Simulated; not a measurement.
W: geometry relaxation

The run: geometry relaxation of W (slab, 3 atoms in the cell). Method and program: DFT, PBE, all-electron LAPW, scalar-relativistic, no spin polarisation.

It belongs to a series of runs on one base structure; here: atoms relaxed, LAPW. Figures and captions count atoms from 1; the log counts them from 0 in places.

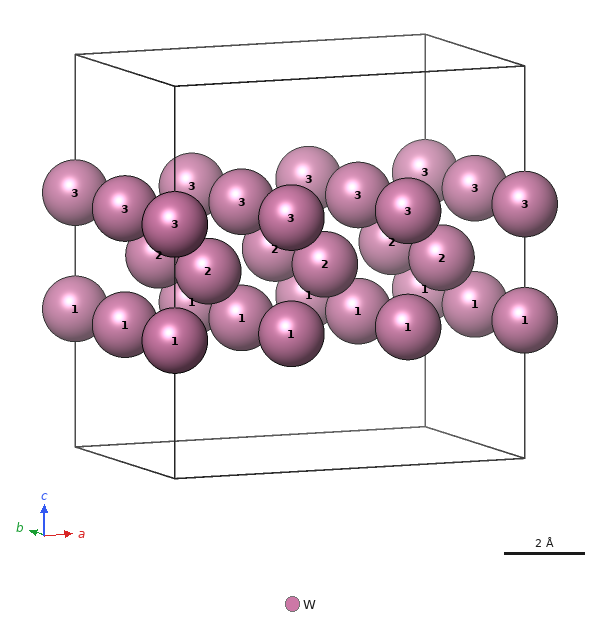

The input geometry (spheres-only view of the 3 × 2 repeat of the cell, with the vacuum cut short, seen slightly off an axis; atoms are numbered from 1 in the order of the input).

The input
```yaml
crystal:
  lattice:
    - [3.18341857, 0.0, 0.0]
    - [0.0, 3.18341857, 0.0]
    - [0.0, 0.0, 19.1834]
  atoms:
    - { symbol: W, position: [0.0, 0.0, 0.4232615824] }
    - { symbol: W, position: [0.5, 0.5, 0.5000000029] }
    - { symbol: W, position: [0.0, 0.0, 0.5767384147] }
kpoints:
  mp_grid: { grid: [11, 11, 1] }
scf:
  occupations: { method: fermi_dirac, width: 0.08 }
hamiltonian:
  xc: pbe
  pseudopotentials: { kind: all_electron, lapw: { basis_error: 0.001 } }
output:
  forces: true
  stress: true
  eigenvalues: true
relax:
  f_tol: 0.01
  max_steps: 12
efield:
  axis: 3
  amplitude: 0
  dipole_correction: true
```

Machine: 1 thread of AMD EPYC (Zen 3), 32 GiB of memory available, shared host.

Launch command:
```bash
dft run input.yaml --threads 1 --pin off --max-ram 3584MiB --backend cpu --events-out ev --progress --plain --runs-dir out
```

The program's output
```
The last accepted step is kept in [file] (removed where the run ends without a failure and the disk answers)
LAPW: plane waves up to 9.251 Å⁻¹, error target 1.0e-3 eV per atom; small_component_spin mean_spin; W in spheres of 1.304 Å, 44 of its electrons in bands, Dirac shells [] (how accurate: hamiltonian.pseudopotentials.lapw.basis_error, Limitations)
Engine: dft, x86_64-unknown-linux-gnu
Pseudopotentials: kind: all_electron
Pseudopotential: W, LAPW, valence charge 44, lapw/all_electron/scalar/gaussian/W, Koelling and Harmon's equation, gaussian nucleus
Functional definition: PBE
  parameter kappa = 0.804
  parameter beta = 0.06672455060314922
  exchange = pbe_x(kappa = kappa, mu = beta*pi^2/3)
  correlation = pbe_c(beta = beta)
Crystal: 3 atoms, lattice volume = 194.408 Å³
Basis set: ecut = 326.04676117248334 eV, 2629 PW (Γ), exchange–correlation at level 2
Bands: 80, of which v1, the nominal top of the filled ones, is band 66 counted from 1 (65 counted from 0)
Symmetry: 8 space group operations
k-points: 21 of 121
Non-local potential: W, projectors of the file, none
Initial density: superposition of atomic densities (neutral atoms: chi_scale 0, normalization atom)
Initial wavefunctions: plane waves of lowest kinetic energy (no species holds an atomic orbital)
Functional: x = pbe(κ = 0.804, μ = 0.2195149727645171), c = pbe(β = 0.06672455060314922)
iter 1 solved again at ethr=1.22e-2 eV; its pass at ethr=1.00e-1 eV (dr2=1.61e1 eV) is discarded
SCF iter   1: F=—  HF=-1317604.231261 eV  |F-HF|=—  |Δ(HF+E_count)|=         —  Δρ=3.56e-2  dr2=1.61e1  ethr=1.22e-2  p=0.000 e·Å  D=1.11e-14 V/Å  ΔV_dip=-0.00 eV  dr2_dipole=2.30e-13  V_vac-E_F(+/−)=6.48/6.48 eV  ⟨swp⟩=2.0  Hψ=9884  notcnv=0
efield: sawtooth ramp at fractional position 0.9500 (placed from the atoms, in the widest stretch of the axis that holds none; the zero of the levels goes with the place), width 0.1000; the density the first Hamiltonian is built on has a dipole p = -0.000 e·Å; the dipole correction subtracts the counter field D = -2.62e-13 V/Å, which shifts the + side's vacuum level by +0.00 eV against the − side's; the planar-averaged density in the ramp window peaks in size at 4.9e-7 e/Å³
preconditioner: auto → LDOS  [metal: Δε(μ)=0.023 eV  Ē_g=29.033 eV  σ=0.080 eV  W_gap=0.07  n_scr=50 (ndim 8)  ℏωp=23.5 eV  f_vac=0.680  D(μ)=3.69/eV (n_scr^D=10)  β→1.0]
SCF iter   2: F=—  HF=-1317602.670642 eV  |F-HF|=—  |Δ(HF+E_count)|=    1.56e0  Δρ=3.00e-2  dr2=9.54e0  ethr=1.22e-2  p=0.000 e·Å  D=7.30e-9 V/Å  ΔV_dip=-0.00 eV  dr2_dipole=9.46e-10  V_vac-E_F(+/−)=3.07/3.07 eV  ⟨swp⟩=3.0  Hψ=5237  notcnv=0
iter 3 solved again at ethr=3.43e-4 eV; its pass at ethr=7.23e-3 eV (dr2=4.53e-1 eV) is discarded
SCF iter   3: F=—  HF=-1317601.497797 eV  |F-HF|=—  |Δ(HF+E_count)|=    1.17e0  Δρ=6.10e-3  dr2=4.54e-1  ethr=3.43e-4  p=-0.000 e·Å  D=-1.01e-6 V/Å  ΔV_dip=0.00 eV  dr2_dipole=7.35e-11  V_vac-E_F(+/−)=4.65/4.65 eV  ⟨swp⟩=2.0  Hψ=8431  notcnv=0
SCF iter   4: F=—  HF=-1317601.437075 eV  |F-HF|=—  |Δ(HF+E_count)|=         —  Δρ=1.48e-3  dr2=6.55e-3  ethr=3.43e-4  p=-0.000 e·Å  D=-1.09e-6 V/Å  ΔV_dip=0.00 eV  dr2_dipole=2.25e-12  V_vac-E_F(+/−)=4.30/4.30 eV  ⟨swp⟩=2.7  Hψ=5197  notcnv=0
the basis was enlarged: its passes take 1.4 MiB over the memory plan, 1 of 1 planned eigensolver slots
SCF iter   5: F=—  HF=-1317601.434956 eV  |F-HF|=—  |Δ(HF+E_count)|=   2.12e-3  Δρ=7.72e-4  dr2=3.09e-3  ethr=4.96e-6  p=-0.000 e·Å  D=-9.97e-7 V/Å  ΔV_dip=0.00 eV  dr2_dipole=3.56e-12  V_vac-E_F(+/−)=4.23/4.23 eV  ⟨swp⟩=3.0  Hψ=5037  notcnv=0
SCF iter   6: F=—  HF=-1317601.434063 eV  |F-HF|=—  |Δ(HF+E_count)|=   8.93e-4  Δρ=3.18e-4  dr2=3.90e-4  ethr=2.34e-6  p=-0.000 e·Å  D=-5.40e-7 V/Å  ΔV_dip=0.00 eV  dr2_dipole=1.19e-12  V_vac-E_F(+/−)=4.23/4.23 eV  ⟨swp⟩=2.3  Hψ=4957  notcnv=0
SCF iter   7: F=—  HF=-1317601.433999 eV  |F-HF|=—  |Δ(HF+E_count)|=   6.42e-5  Δρ=9.70e-5  dr2=3.54e-5  ethr=2.95e-7  p=-0.000 e·Å  D=-3.21e-7 V/Å  ΔV_dip=0.00 eV  dr2_dipole=9.46e-13  V_vac-E_F(+/−)=4.22/4.22 eV  ⟨swp⟩=3.0  Hψ=5032  notcnv=0
SCF iter   8: F=—  HF=-1317601.433998 eV  |F-HF|=—  |Δ(HF+E_count)|=   8.54e-7  Δρ=2.40e-5  dr2=1.03e-5  ethr=2.68e-8  p=-0.000 e·Å  D=-1.46e-7 V/Å  ΔV_dip=0.00 eV  dr2_dipole=1.19e-13  V_vac-E_F(+/−)=4.21/4.21 eV  ⟨swp⟩=3.0  Hψ=5118  notcnv=0
SCF iter   9: F=-1317601.433997 eV  HF=-1317601.433998 eV  |F-HF|=4.77e-7  |Δ(HF+E_count)|=   2.00e-7  Δρ=9.49e-6  dr2=6.02e-7  ethr=7.80e-9  p=-0.000 e·Å  D=-5.74e-8 V/Å  ΔV_dip=0.00 eV  dr2_dipole=5.35e-14  V_vac-E_F(+/−)=4.20/4.20 eV  ⟨swp⟩=3.0  Hψ=5170  notcnv=0
SCF 1 converged in 9 iterations: F = -1317601.433997 eV  dr2 = 6.02e-7
relax step   1: F+E_penalty+E_count = -1317601.43399739 eV  Δ(F+E_penalty+E_count) = +0.000e0 eV  max|allowed force component| = 3.614e-3 eV/Å  Δτ_max = 0.0000 Å  (9 SCF iters, dr2 threshold 2.50e-6 eV, accepted)
Initial density: handed on by an earlier stage of this run
Initial wavefunctions: those handed on with the density
iter 1 solved again at ethr=4.56e-10 eV; its pass at ethr=1.00e-1 eV (dr2=6.02e-7 eV) is discarded
SCF iter   1: F=—  HF=-1317601.433998 eV  |F-HF|=—  |Δ(HF+E_count)|=         —  Δρ=9.44e-6  dr2=6.02e-7  ethr=4.56e-10  p=-0.000 e·Å  D=-5.74e-8 V/Å  ΔV_dip=0.00 eV  dr2_dipole=5.30e-14  V_vac-E_F(+/−)=4.20/4.20 eV  ⟨swp⟩=2.0  Hψ=6965  notcnv=0
efield: sawtooth ramp at fractional position 0.9500 (handed on by an earlier solve), width 0.1000; the density the first Hamiltonian is built on has a dipole p = -0.000 e·Å; the dipole correction subtracts the counter field D = -5.75e-8 V/Å, which shifts the + side's vacuum level by +0.00 eV against the − side's; the planar-averaged density in the ramp window peaks in size at 1.3e-6 e/Å³
preconditioner: auto → LDOS  [metal: Δε(μ)=0.015 eV  Ē_g=28.613 eV  σ=0.080 eV  W_gap=0.05  n_scr=50 (ndim 8)  ℏωp=23.5 eV  f_vac=0.685  D(μ)=5.78/eV (n_scr^D=42)  β→1.0]
SCF iter   2: F=—  HF=-1317601.433998 eV  |F-HF|=—  |Δ(HF+E_count)|=   2.06e-7  Δρ=7.27e-6  dr2=2.05e-7  ethr=4.56e-10  p=-0.000 e·Å  D=-2.52e-8 V/Å  ΔV_dip=0.00 eV  dr2_dipole=2.35e-15  V_vac-E_F(+/−)=4.20/4.20 eV  ⟨swp⟩=3.0  Hψ=5160  notcnv=0
SCF iter   3: F=-1317601.433998 eV  HF=-1317601.433998 eV  |F-HF|=4.10e-8  |Δ(HF+E_count)|=   1.61e-7  Δρ=2.78e-6  dr2=7.30e-8  ethr=1.55e-10  p=-0.000 e·Å  D=-2.89e-8 V/Å  ΔV_dip=0.00 eV  dr2_dipole=8.70e-15  V_vac-E_F(+/−)=4.20/4.20 eV  ⟨swp⟩=2.3  Hψ=4955  notcnv=0
SCF 2 converged in 3 iterations: F = -1317601.433998 eV  dr2 = 7.30e-8
relax step   2: F+E_penalty+E_count = -1317601.43399788 eV  Δ(F+E_penalty+E_count) = -4.899e-7 eV  max|allowed force component| = 4.813e-3 eV/Å  Δτ_max = 0.0000 Å  (3 SCF iters, accepted)
```

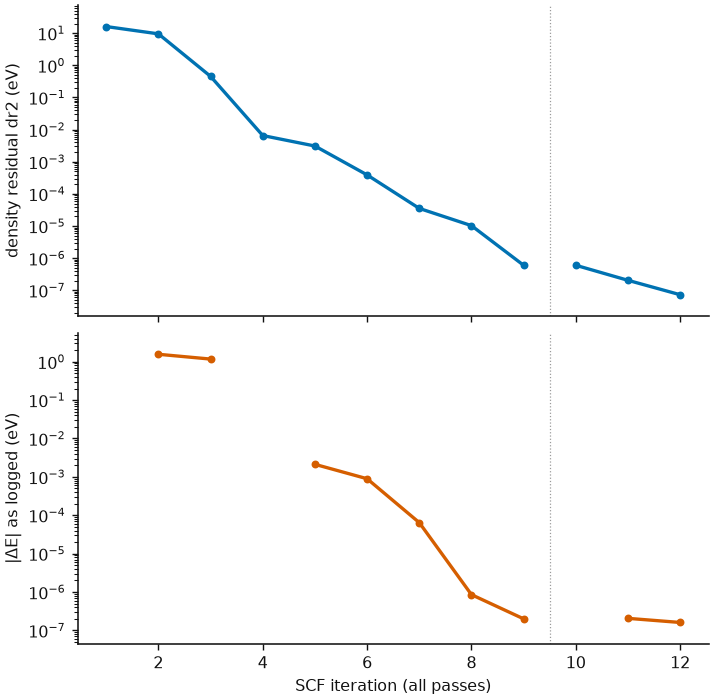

Convergence of the self-consistent field: density residual dr2 and size of the energy change against the SCF iteration. The dotted lines part the SCF passes of the relaxation: geometry steps, rejected trials and re-solves on a re-selected basis. The passes take 9 and 3 iterations.

```
SCF converged after 3 iterations
Free energy (F): -1317601.433998 eV
Harris-Foulkes:  -1317601.433998 eV  (|F-HF|=4.10e-8)
Internal energy: -1317601.313747 eV  (E = F + TS)
E sigma→0 (E₀):  -1317601.373873 eV
Entropy (-TS):   -0.120251 eV (-40.084 meV/atom)
Fermi energy:    4.087238 eV
Dipole field:    D = -0.000000 V/Å  (p = -0.000000 e·Å, saw-weighted, corrected)
Work function:   Φ+ = 4.2011 eV   Φ− = 4.2011 eV
Levels:          The Fermi level and band energies are counted from a zero that moves with the ramp; work functions are not
--- Per-component energies (eV) ---
  E_band       = -16345.279529
  E_kinetic    = 1475633.838304
  E_xc         = -26494.462374
  E_efield     = 0.000000  (sawtooth field / dipole correction)
  E_electrostatic = -2766740.689677  (all electrons and nuclei)
  E_smearing   = -0.120251  (= −TS)
  E_closure    = 0.000000  (closes the sum)
  E_atoms      = -1317572.365869  (free atoms, spherical and without spin; not in F)
  Σ components = -1317601.433998   (vs F -1317601.433998, Δ=0.00e0)
  Basis errors (estimates in eV, not in F): energy 4.0e-4 per atom: plane waves 3.7e-4 (2.1e-4 summed), levels above the bands 8.9e-44, relativity 8.4e-8, radial functions 2.9e-5, core shells 1.2e-7; eigenvalues (radial functions only) 1.9e-7; not estimated: angular momenta, meshes, grids; target (lapw.basis_error) 1.0e-3; muffin-tin radii W 1.304 Å
--- Forces (eV/Å), atoms counted from 1 ---
  atom   1  W     -0.00000000     0.00000000    -0.00481205
  atom   2  W      0.00000000     0.00000000    -0.00000099
  atom   3  W      0.00000000     0.00000000     0.00481326
  max |Σ_I F_I| component: 2.12e-7 eV/Å
--- Stress (GPa, compression-positive) ---
       -4.488801       0.000000       0.000000
        0.000000      -4.488801       0.000000
        0.000000       0.000000       0.013686
  P = ⅓ Tr σ = -2.9880 GPa (-29.880 kbar)
--- Band table (eV; the first three rows and the last of 21) ---
  k-point 0: bands = ["-414.0301", "-414.0301", "-413.9921", "-413.9921", "-413.9921", "-413.9921", "-413.8148", "-413.8148", "-413.7773", "-229.0955", "-229.0955", "-229.0588", "-229.0588", "-229.0588", "-229.0588", "-229.0524", "-229.0524", "-229.0299", "-229.0299", "-228.9085", "-228.8721", "-228.8602", "-228.8278", "-228.8278", "-69.9760", "-69.9108", "-69.7193", "-34.4213", "-34.4206", "-34.4206", "-34.4172", "-34.0068", "-34.0068", "-33.7541", "-33.6155", "-33.6155", "-24.2618", "-24.2529", "-24.2417", "-24.2417", "-24.2350", "-24.2350", "-24.2166", "-24.2163", "-24.2029", "-24.1991", "-24.1896", "-24.1896", "-24.1892", "-24.1892", "-24.0706", "-24.0706", "-24.0284", "-24.0206", "-24.0088", "-24.0088", "-23.9826", "-4.0090", "-1.1081", "-0.6824", "-0.4171", "1.8186", "3.1988", "3.2911", "3.2911", "3.6696", "3.9511", "4.0604", "4.0604", "5.3360", "5.8526", "7.0801", "7.0801", "7.3590", "8.0730", "8.1513", "8.7212", "9.4715", "9.9580", "11.7600"]
  k-point 1: bands = ["-414.0301", "-414.0301", "-413.9921", "-413.9921", "-413.9921", "-413.9921", "-413.8148", "-413.8148", "-413.7773", "-229.0955", "-229.0955", "-229.0588", "-229.0588", "-229.0588", "-229.0588", "-229.0524", "-229.0524", "-229.0299", "-229.0299", "-228.9085", "-228.8721", "-228.8602", "-228.8278", "-228.8278", "-69.9720", "-69.9101", "-69.7221", "-34.5268", "-34.4270", "-34.4036", "-34.3241", "-34.0508", "-34.0053", "-33.7165", "-33.6343", "-33.6310", "-24.2617", "-24.2527", "-24.2420", "-24.2416", "-24.2354", "-24.2350", "-24.2164", "-24.2159", "-24.2026", "-24.1991", "-24.1900", "-24.1896", "-24.1892", "-24.1889", "-24.0711", "-24.0702", "-24.0283", "-24.0204", "-24.0092", "-24.0089", "-23.9828", "-3.8340", "-0.9935", "-0.6208", "-0.3021", "1.7992", "2.8027", "3.1475", "3.1640", "3.5043", "3.9900", "4.3799", "4.4687", "5.5774", "5.6331", "6.7723", "7.2844", "7.5002", "8.1850", "8.2447", "8.5058", "9.5931", "10.1277", "12.0488"]
  k-point 2: bands = ["-414.0301", "-414.0301", "-413.9921", "-413.9921", "-413.9921", "-413.9921", "-413.8148", "-413.8148", "-413.7773", "-229.0955", "-229.0955", "-229.0588", "-229.0588", "-229.0588", "-229.0588", "-229.0524", "-229.0524", "-229.0299", "-229.0299", "-228.9085", "-228.8721", "-228.8602", "-228.8278", "-228.8278", "-69.9608", "-69.9084", "-69.7301", "-34.6342", "-34.4521", "-34.3542", "-34.2551", "-34.1219", "-34.0012", "-33.6807", "-33.6764", "-33.6525", "-24.2612", "-24.2524", "-24.2428", "-24.2413", "-24.2365", "-24.2350", "-24.2159", "-24.2150", "-24.2017", "-24.1993", "-24.1911", "-24.1908", "-24.1881", "-24.1881", "-24.0725", "-24.0691", "-24.0282", "-24.0196", "-24.0101", "-24.0091", "-23.9835", "-3.3432", "-0.7575", "-0.5509", "0.0929", "2.0013", "2.2075", "2.6120", "2.7624", "3.8569", "4.1784", "4.6776", "4.9700", "5.4467", "5.9490", "6.2173", "7.1358", "8.2034", "8.2051", "8.5081", "8.5886", "9.9593", "10.5043", "11.6621"]
  k-point 20: bands = ["-414.0301", "-414.0301", "-413.9921", "-413.9921", "-413.9921", "-413.9921", "-413.8148", "-413.8148", "-413.7773", "-229.0955", "-229.0955", "-229.0588", "-229.0588", "-229.0588", "-229.0588", "-229.0524", "-229.0524", "-229.0299", "-229.0299", "-228.9085", "-228.8721", "-228.8602", "-228.8278", "-228.8278", "-69.9071", "-69.8951", "-69.7567", "-34.7614", "-34.7602", "-34.3744", "-34.2284", "-34.1884", "-34.1492", "-33.9235", "-33.6487", "-33.6398", "-24.2581", "-24.2510", "-24.2460", "-24.2459", "-24.2397", "-24.2396", "-24.2101", "-24.2088", "-24.2005", "-24.1997", "-24.1911", "-24.1911", "-24.1889", "-24.1889", "-24.0728", "-24.0728", "-24.0239", "-24.0155", "-24.0107", "-24.0106", "-23.9865", "-0.9058", "-0.2085", "1.0308", "1.1275", "1.6821", "1.7647", "1.9013", "4.8522", "4.9944", "5.4721", "5.9737", "6.0308", "6.4579", "6.6728", "7.2209", "7.5167", "8.0352", "10.1784", "10.9544", "12.2212", "12.5996", "13.5246", "13.6495"]
--- Relaxed structure (2 steps of the walk, 2 accepted, 0 SCFs on fresh bases) ---
  F+E_penalty+E_count = -1317601.43399788 eV   max|allowed force component| = 4.813e-3 eV/Å
  atoms:
    - { symbol: W, position: [0.0, 0.0, 0.4232615824] }
    - { symbol: W, position: [0.5, 0.5, 0.5000000029] }
    - { symbol: W, position: [0.0, 0.0, 0.5767384147000001] }
```

Trajectory as extended XYZ (Å, eV, eV/Å), 2 frames, from step=1 to step=2
```
3
Lattice="3.1834 0.0000 0.0000 0.0000 3.1834 0.0000 0.0000 0.0000 19.1834" Properties=species:S:1:pos:R:3:forces:R:3 step=1 energy=-1317601.43400
W     0.0000    0.0000    8.1196    0.0000   0.0000  -0.0036
W     1.5917    1.5917    9.5917    0.0000   0.0000   0.0000
W     0.0000    0.0000   11.0638    0.0000   0.0000   0.0036
3
Lattice="3.1834 0.0000 0.0000 0.0000 3.1834 0.0000 0.0000 0.0000 19.1834" Properties=species:S:1:pos:R:3:forces:R:3 step=2 energy=-1317601.43400
W     0.0000    0.0000    8.1196    0.0000   0.0000  -0.0048
W     1.5917    1.5917    9.5917    0.0000   0.0000   0.0000
W     0.0000    0.0000   11.0638    0.0000   0.0000   0.0048
```

Key numbers

```json
{"quantity": "outcome", "value": "converged"}
{"quantity": "electrons in bands", "value": "132"}
{"quantity": "free energy", "value": "−1317601.4340 eV"}
{"quantity": "Fermi energy", "value": "4.087 eV"}
{"quantity": "final volume", "value": "194.41 Å³"}
{"quantity": "largest force (length of the vector) at the end", "value": "0.005 eV/Å"}
{"quantity": "wall time", "value": "3.4 min"}
{"quantity": "peak memory", "value": "0.77 GiB"}
```

Remarks

Spin–orbit coupling is left out, which matters for W.
